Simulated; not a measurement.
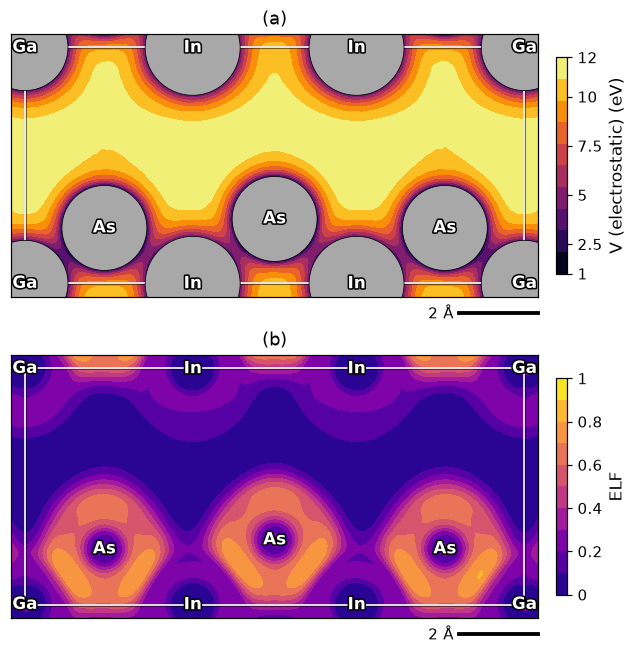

Figure. In$_{2}$GaAs$_{3}$. (a) electrostatic potential energy of an electron; (b) ELF on the (100) plane of the conventional cell. Grey discs cover the atomic cores in the potential map.

Space group Imm2; started from the ordered alloy on zincblende lattice prototype, which need not be the ambient phase.

Computed with DFT, HSE06, plane waves, PAW.

Input

```
crystal:
  lattice:
    - [-2.1046732, 6.318520328, 2.9853234043]
    - [2.1046732, -6.318520328, 2.9853234043]
    - [2.1046732, 6.318520328, -2.9853234043]
  atoms:
    - { symbol: Ga, position: [0.0014731118, 0.0014731118, 0.0] }
    - { symbol: As, position: [0.7749751002, 0.2749751002, 0.5] }
    - { symbol: In, position: [0.6640631391, 3.21168e-05, 0.6640310223] }
    - { symbol: As, position: [0.3959750192, 0.2367437772, 0.159231242] }
    - { symbol: In, position: [0.3360010945, 3.21168e-05, 0.3359689777] }
    - { symbol: As, position: [0.0775125351, 0.2367437772, 0.840768758] }
kpoints:
  mp_grid: { grid: [4, 4, 4] }
  band_path:
    path:
      - [0.0, 0.0, 0.0]
      - [0.5, -0.5, 0.5]
      - [0.2777382192, -0.2777382192, 0.7222617808]
      - [-0.2777382192, 0.2777382192, 0.2777382192]
      - [0.3058074278, 0.3058074278, -0.3058074278]
      - [0.6941925722, -0.3058074278, 0.3058074278]
      - [0.0, 0.5, 0.0]
      - [0.25, 0.25, 0.25]
      - [0.5, 0.0, 0.0]
      - [0.05, -0.05, 0.05]
    npoints: 1
hamiltonian:
  xc: hse06
scf:
  occupations: { method: fermi_dirac, width: 0.02 }
  n_extra_bands: 5
output:
  forces: true
  stress: true
  eigenvalues: true
  write_density: true
  write_potential: true
  elf: true
  volumetric_format: npy
```

Launched as:

```sh
dft run input.yaml --threads 4 --pin off --max-ram 6451MiB --backend cpu --events-out ev --progress --plain --runs-dir out
```

Below, planes, directions and counts refer to the conventional cell (a = 4.21 Å, b = 12.64 Å, c = 5.97 Å, α = 90.00°, β = 90.00°, γ = 90.00°).

Read the bonding off the picture.

The plane passes through Ga, As and In nuclei. Ga–As (2.45 Å): the ELF peaks at about 0.80 between the atoms: a shared electron pair. In–As (2.64 Å): the ELF peaks at about 0.80 between the atoms: a covalent bond. The features right at Ga lie inside the PAW spheres, where the map follows smoothed inner orbitals and isn't to be read closely. Outside the cores the potential energy rises away from the atoms and is highest about 2.4 Å from the nearest atoms; its zero is arbitrary.

Does the calculation make it a metal, or give it a gap?

It is gapped, with a Kohn–Sham gap of 0.56 eV at the computed k-points, an upper bound to the gap of this method.

Cost: the HSE06 single point behind this (6 atoms in its input) took 3 min (wall time) on 4 threads of Intel Xeon Platinum 8488C (Sapphire Rapids), with a peak memory of 4.1 GiB. The host was shared, so the time is rough. The program was a development build.
